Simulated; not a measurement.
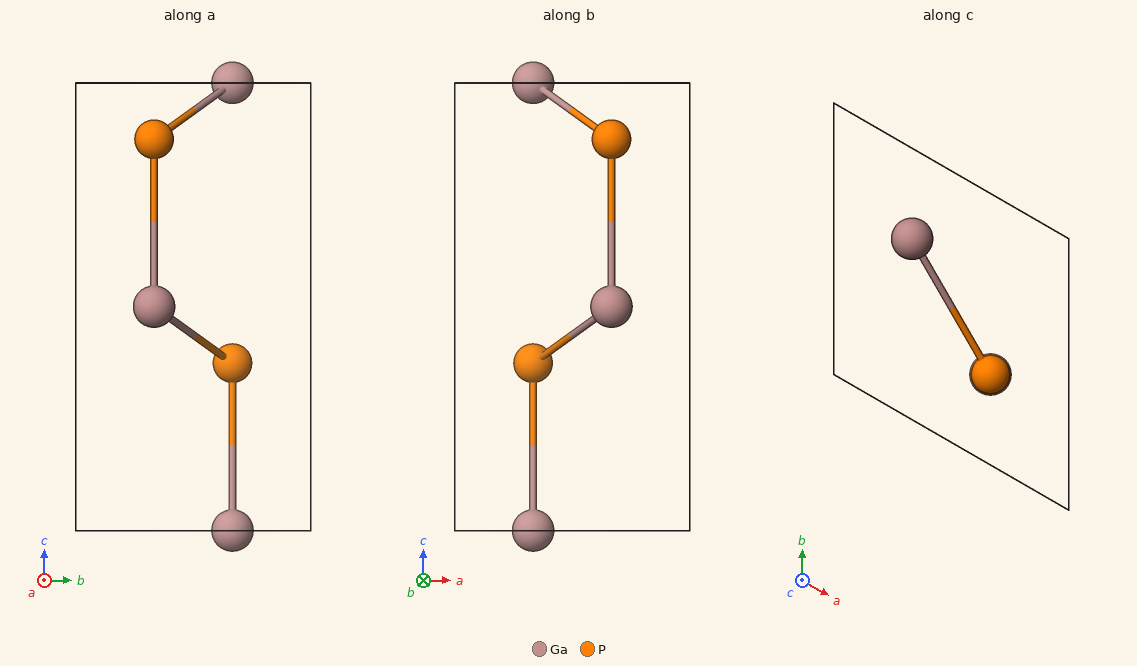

Shown here is a ball-and-stick view of the crystal, taken along the a axis, along the b axis and along the c axis. Atoms at the boundary of the conventional unit cell (the box) are drawn once for each face, edge or corner they touch.

Lattice parameters: a = 3.8421 Å, b = 3.8421 Å, c = 6.3370 Å, α = 90.000°, β = 90.000°, γ = 120.000°.

Express the structure as a CIF with its space group and independent sites.

```cif
data_structure
_symmetry_space_group_name_H-M 'P 63 m c'
_symmetry_Int_Tables_number 186
_cell_length_a 3.8421
_cell_length_b 3.8421
_cell_length_c 6.3370
_cell_angle_alpha 90.000
_cell_angle_beta 90.000
_cell_angle_gamma 120.000
_cell_volume 81.01
loop_
_atom_site_label
_atom_site_type_symbol
_atom_site_symmetry_multiplicity
_atom_site_Wyckoff_symbol
_atom_site_fract_x
_atom_site_fract_y
_atom_site_fract_z
_atom_site_occupancy
Ga1 Ga 2 b 0.3333 0.6667 0.0006 1
P1 P 2 b 0.3333 0.6667 0.3744 1
```

Origin of the cell: a structure type filled with these elements by a generator (whether the compound takes this form wasn't checked). Earlier steps of the study may have refined or changed the cell and positions. It was run through an electronic-structure code as a DFT input.

Run time: the HSE06 single point behind this (4 atoms in its input) took 23 s of wall time on 4 threads (processor not recorded). The command was `dft run input.yaml --threads 4 --pin off --max-ram 3686MiB --backend cpu --events-out ev --progress --plain --runs-dir out`. The program was a development build.
